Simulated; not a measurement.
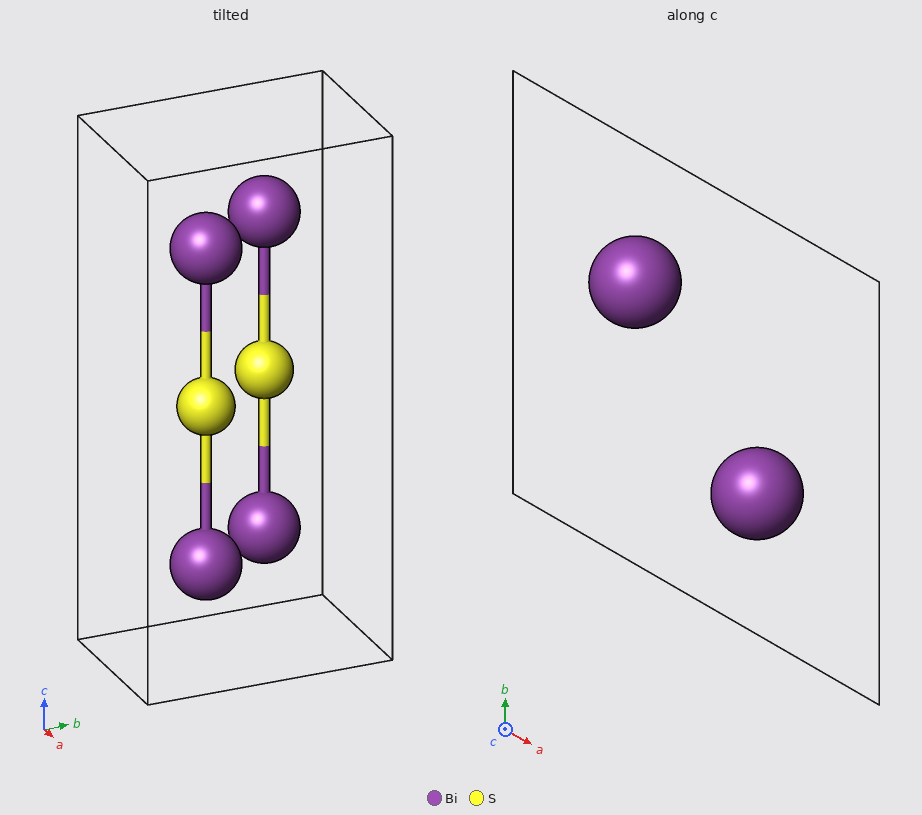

A ball-and-stick rendering, viewed slightly off an axis and along the c axis. The edges of the conventional unit cell are marked. Cell: a = 5.46 Å, b = 5.46 Å, c = 8.84 Å, α = 90.00°, β = 90.00°, γ = 120.00°.

The structure was taken from a random cell made by a generator, so it need not be a real form of the compound. Earlier steps of the study, as a rule a relaxation of our own, may have changed the cell and positions, so they can lie some per cent off the listed ones. It went into a calculation with the program.

> What can be read from this drawing?

The compound is Bi2S. Symmetry: P6/mmm (No. 191), primitive hexagonal lattice. Content of the cell: 4 Bi, 2 S (Z = 2). Each Bi is bonded to one S at about 2.7 Å. Each S atom is coordinated by two Bi in a linear arrangement at about 2.7 Å. Some metal-metal contacts may not be counted. The bonds build separate Bi2S groups.

Setup: DFT PBE, scalar-relativistic, plane waves, PAW; plane waves up to 420 eV, k-grid 12×12×6, Gaussian smearing of 0.1 eV, no spin polarisation.

> Metal or not?

No gap: in this calculation bands cross the Fermi level.

> How charged are the atoms, by the Bader scheme?

Bi +0.26 e; S -0.52 e.

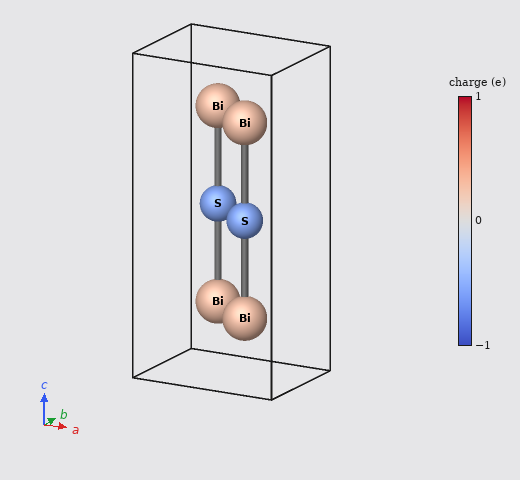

The atoms coloured by those charges. The run's cell of 6 atoms is drawn.

> Can this geometry be taken as optimised?

Yes. All forces vanish to within 0.01 eV/Å. The pressure is 0.0 GPa, close to zero.

Time and hardware: the PBE single point behind this (6 atoms in its input) needed 3.8 min of wall time on one thread of Arm Neoverse V1, with a peak memory of 1.1 GiB. Command: `dft run input.yaml --threads 1 --pin off --max-ram 2560MiB --backend cpu --events-out ev --progress --plain --runs-dir out`. The host was shared with other jobs. The program was a development build.
